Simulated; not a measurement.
# MnF$_{2}$: what the fields show

Input file:

```
crystal:
  lattice:
    - [3.3743128661, 0.0, 0.0]
    - [-1.687156433, 2.9222406624, 0.0]
    - [0.0, 0.0, 4.9576215098]
  atoms:
    - { symbol: Mn, position: [0.0, 0.0, 0.040341926], spin: 4.73 }
    - { symbol: F, position: [0.3333333333, 0.6666666667, 0.1942625801] }
    - { symbol: F, position: [0.6666666667, 0.3333333333, 0.8057374199] }
basis:
  ecutwfc: 420
  ecutrho_ratio: 4
kpoints:
  mp_grid: { grid: [8, 8, 6] }
hamiltonian:
  xc: pbe
  hubbard: { sites: [{ species: Mn, l: d, u_eff: 3.9 }] }
scf:
  occupations: { method: gaussian, width: 0.05 }
  lower_state_search: "off"
output:
  forces: true
  stress: true
  eigenvalues: true
  populations: true
  hubbard: { sites: [{ species: Mn, l: d }] }
  write_density: true
  write_potential: true
  elf: true
  volumetric_format: npy
magnetization:
  spin_polarized: true
checkpoint:
  read: start.run
  write: ck
  compress: false
  write_wavefunctions: false
  write_every: 100000
```

Launched as:

```sh
dft run input.yaml --threads 2 --pin off --max-ram 2662MiB --backend cpu --events-out ev --progress --plain --runs-dir out
```

Below, planes, directions and counts refer to the conventional cell (a = 3.37 Å, b = 3.37 Å, c = 4.96 Å, α = 90.00°, β = 90.00°, γ = 120.00°).

Space group P3m1; started from the CdI2 prototype, which need not be the ambient phase; changed on purpose from its base cell (atom 1 (Mn) moved 0.2 A along z); not relaxed (largest force 1.3 eV/Å); Hubbard U of 3.9 eV on Mn d only; spin-polarised.

These are results of DFT PBE+U, scalar-relativistic, plane waves, PAW, not measurements.

Core electrons are frozen (PAW), and the valence fields are smoothed inside the atomic spheres.

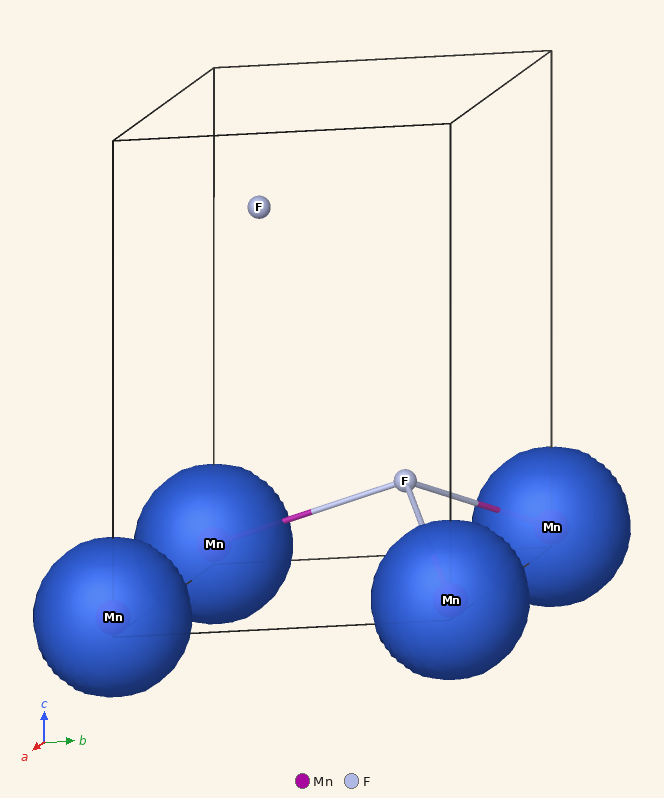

Figure 1. Isosurface of the spin density (up minus down) at +0.5 e/Å³ (blue), seen slightly off an axis. Sticks mark near contacts.

Question: Which atoms carry the moments, and with what signs?

Answer: The largest spin moments sit on Mn: +4.2 μB in one cell of 3 atoms, with smaller moments on other sites: F (up to +0.07 μB): parallel main moments, as the calculation's own cell holds one site of this kind. The cell of the calculation (3 atoms) carries 5.0 μB of net spin moment.

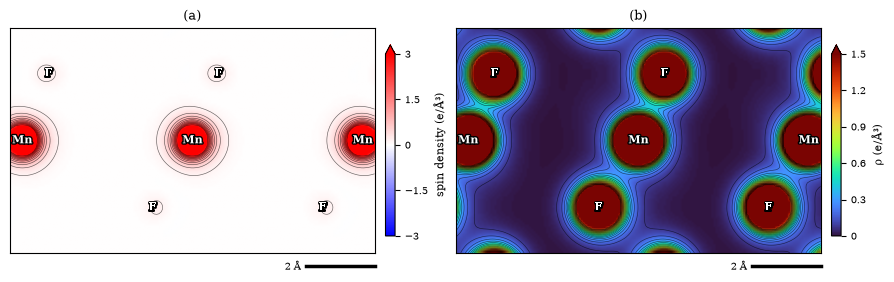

Figure 2. (a) spin density (up minus down); (b) valence charge density (pseudo) on the (110) plane of the conventional cell.

Question: What do the fields say about this system?

Answer: The plane passes through Mn and F nuclei. Mn–F (2.09 Å): ρ at the midpoint is about 0.41 e/Å³. Mn–F (2.27 Å): ρ at the midpoint is about 0.28 e/Å³. Between the atoms the lowest density in this plane is 0.004 e/Å³.

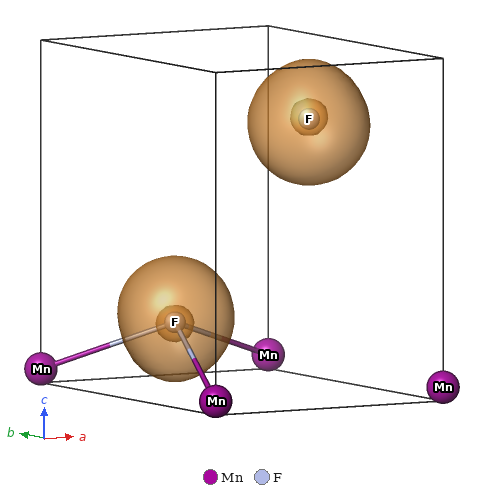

Figure 3. Isosurface of the ELF at 0.65 (orange), seen at an oblique angle. Core shells and regions of very low density are left out. Sticks mark near contacts.

Question: Describe the localisation domains.

Answer: At this value the surface marks out two regions wrapped around F (the valence shell of each), counted in one cell of 3 atoms. Any copies at cell faces, edges or corners count once. Profiles from the grid: Mn–F (2.09 Å): the ELF peaks at about 0.80 in the valence shell of F, 0.6 Å from its nucleus, and is about 0.10 at the midpoint; no localised pair shows between them. Mn–F (2.27 Å): the ELF is about 0.10 at the midpoint; no localised pair shows between them.

Question: Does the calculation give a band gap?

Answer: It is gapped, with a Kohn–Sham gap of 3.1 eV at the computed k-points, an upper bound to the gap of this method.

Time and hardware: the PBE+U single point behind this (3 atoms in its input) took 8.6 s (wall time) on 2 threads of Arm Neoverse V1, with a peak memory of 0.43 GiB. The host was shared with other jobs. The program was a development build.
